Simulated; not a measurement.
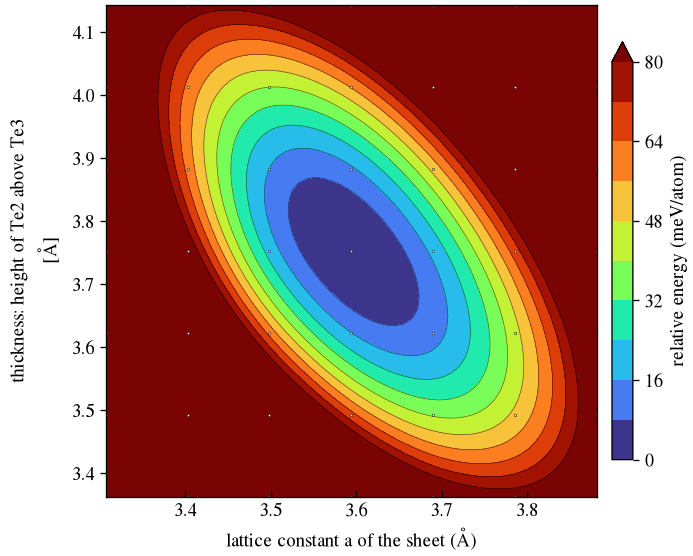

A two-dimensional sheet of NbTe₂ of the 1T type (3 atoms in the cell). The lattice constant and the thickness of a sheet are varied, nothing relaxed. Coordinates scanned: (1) lattice constant a of the sheet (both vectors scaled alike); (2) thickness: height of Te2 above Te3, all heights scaled alike. The scan uses a 7 × 7 grid. Points are written as (first, second). All energies are given in meV/atom relative to the lowest grid point. Theory: DFT PBE+D3(BJ), scalar-relativistic, plane waves, PAW. Settings: cutoff 420 eV, k-mesh 15×15×1, gaussian smearing 0.1 eV, no spin polarisation.

In the figure: filled contours, dots at the grid points, one colour for all values above the top of the scale. Between grid points the surface is interpolated.

Q: Where is the minimum, and how stiff is the well along each coordinate?

A: The interpolated minimum is at the first coordinate ≈ 3.594 Å, the second coordinate ≈ 3.753 Å. The curvatures there are about 13 eV/Å² and 5.5 eV/Å², with a cross term of about 5 eV/Å² (per cell of 3 atoms). Round the minimum the valley is strongly tilted: raising the first coordinate shifts the best value of the second coordinate downwards (coupling k₁₂/√(k₁₁k₂₂) about 0.6).

Time and hardware: the run behind this (3 atoms in its input) took 13 min of wall time on one thread of Arm Neoverse V1. The command was `dft run input.yaml --threads 1 --pin off --max-ram 3072MiB --backend cpu --events-out ev --progress --plain --runs-dir out`. The host was shared, so the time is rough. The program was a development build.
